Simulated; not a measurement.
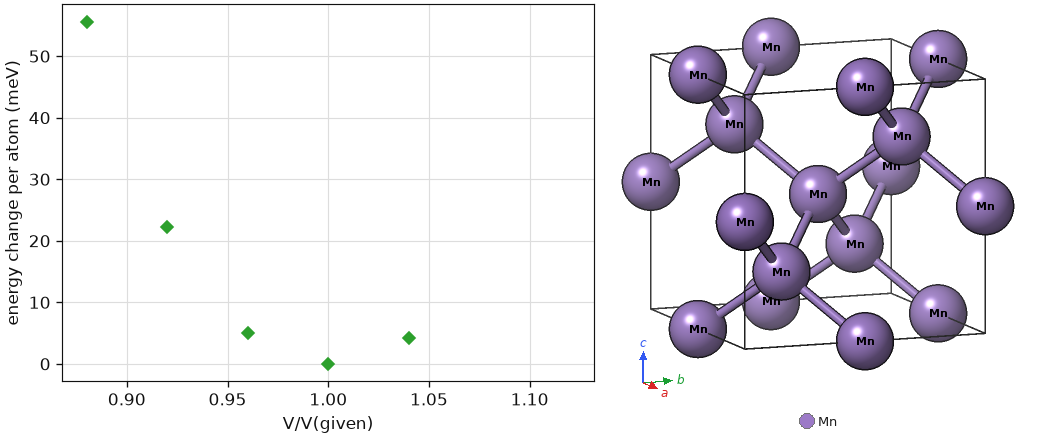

The figure shows the energy change per atom against V/V(given) for Mn, space group Fd-3m (No. 227). The conventional cell is drawn beside the plot.

Starting cell:
```cif
data_structure
_symmetry_space_group_name_H-M 'P 1'
_symmetry_Int_Tables_number 1
_cell_length_a 3.6310
_cell_length_b 3.6310
_cell_length_c 3.6310
_cell_angle_alpha 60.000
_cell_angle_beta 60.000
_cell_angle_gamma 60.000
_cell_volume 33.85
loop_
_atom_site_label
_atom_site_type_symbol
_atom_site_fract_x
_atom_site_fract_y
_atom_site_fract_z
_atom_site_occupancy
Mn1 Mn 0.12500 0.12500 0.12500 1
Mn2 Mn 0.87500 0.87500 0.87500 1
```

Calculation: plane-wave DFT, scalar-relativistic PAW made under PBE with cores redone for the functional, no dispersion; the given relaxed cell is scaled uniformly, energy at zero smearing counts from the unscaled cell, pressure at the given Fermi-Dirac smearing is positive in compression. Level: PBE, spin-polarised. The state reached is antiferromagnetic.

- wave cutoff: 420 eV
- smearing width: 0.05 eV
- k mesh: 12×12×12

V(given) is 16.93 Å³/atom.

The points at V/V(given) 1.08 and 1.12 are left out of the plot. What values does the calculation give there?

```csv
V/V(given),energy change per atom (meV)
1.08,15.36
1.12,31.90
```

Limits of the calculation: search for a lower magnetic state is off.

Run times: 7 timed runs behind this (PBE equation of state; inputs of 2 atoms) took 20 to 29 s of wall time each (median 25 s), on one thread of Intel Xeon Platinum 8259CL (Skylake/Cascade Lake). Launch command: `dft run input.yaml --threads 1 --pin off --max-ram 3584MiB --backend cpu --events-out ev --progress --plain --runs-dir out`. The hosts were shared, and the program was a development build.
